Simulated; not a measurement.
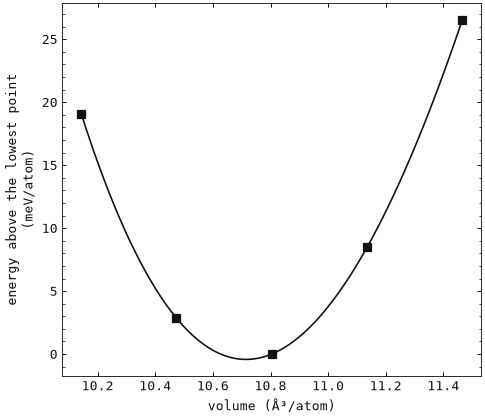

Plotted: energy above the lowest point against volume for SeO₂, space group Fm-3m (No. 225) (one of a set of cubic test structures, which need not be the stable phase).

Computed with a development build: equation of state of a cubic crystal from periodic Kohn-Sham density functional theory without spin, third-order Birch-Murnaghan fit to the free energies; pressure corrected for the finite basis. Level: r2SCAN.

structure type fluorite; atoms in cell 3; space group number 225; lattice centring face-centred primitive; k mesh 12×12×12; occupation method Fermi–Dirac; occupation width 0.1 eV; wave cutoff 1050 eV; datasets hand-made PAW; density tolerance 1e−09 eV; bands 18; density cutoff ratio 6; search for lower states default; xc grid level 2.

> How stiff is the solid, and where is its volume at rest?

A third-order Birch–Murnaghan fit gives V0 = 10.71 Å³/atom, B0 = 186 GPa and B′ = 4.4.

Caveats: cubic model structure, not the ambient form.
